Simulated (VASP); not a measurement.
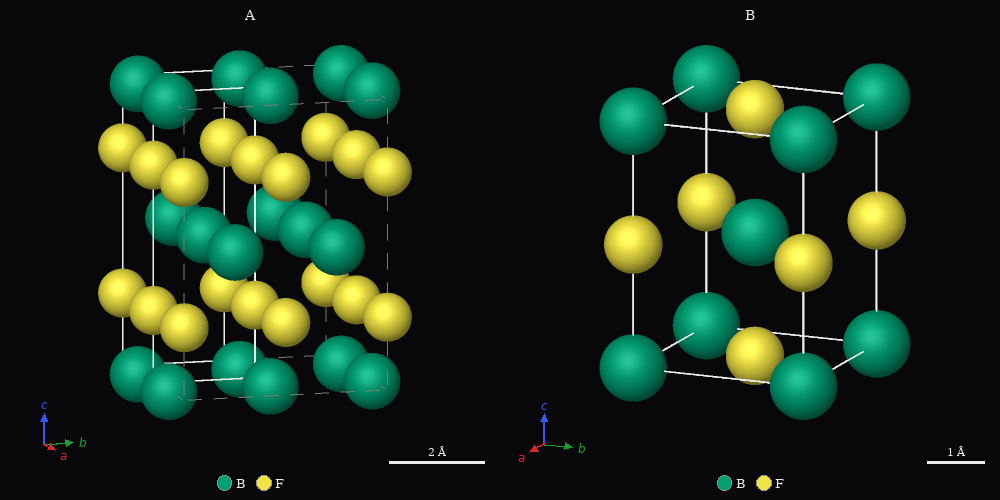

Two structures of BF, each relaxed (cell and atoms) at zero pressure; conventional cells in solid outline, small ones repeated, each panel with its own scale. Alike in all runs: VASP 6.6.1; functional PBE; VASP's PAW PBE potentials, release 64 (B, F); cutoff 600 eV; occupations gaussian, width 0.05 eV; no spin polarisation; no spin-orbit coupling. The k meshes have like spacings.

**Give the type and space group of each panel.**

A: 4 atoms a cell on a primitive tetragonal lattice, P4₂/mmc; B: 4 atoms a cell on a body-centred tetragonal lattice, I4/mmm.

**Rank them by energy, lowest first.**

A, then B (+512 meV/atom), static energies at zero smearing.

**Collect the results in a table.**

| panel | space group | E − E(lowest) (meV/atom) | volume (Å³/atom) | gap (eV) |
| --- | --- | --- | --- | --- |
| A | P4₂/mmc | 0 | 8.0 | 0.35 |
| B | I4/mmm | 512 | 12.4 | 0.70 |

The starts are database entries or structure types tried for this composition, and the most stable form need not be among them. Gaps are the least found on the k-mesh, which misses some points of high symmetry; where the band edges lie there, the true gap is smaller, at times by an eV.

Caveat: the volume moved by over fifteen percent; semilocal functionals give gaps below the measured ones; gaps of a few tenths of an eV or less are fragile: at this level of theory the bands may already be inverted off the mesh, while measured gaps, where the compound is known, are often wider than semilocal functionals give.

Of two timed runs behind this (PBE cell relaxation; inputs of 2 to 4 atoms), the shorter took 94 s of wall time and the longer 3.6 min, on one MPI rank of AMD EPYC 7R43 (Zen 3) or Intel Xeon 6975P-C (Granite Rapids). Launch command: `mpirun -np 1 vasp_std > vasp.out`. The hosts were shared, so the times are rough.
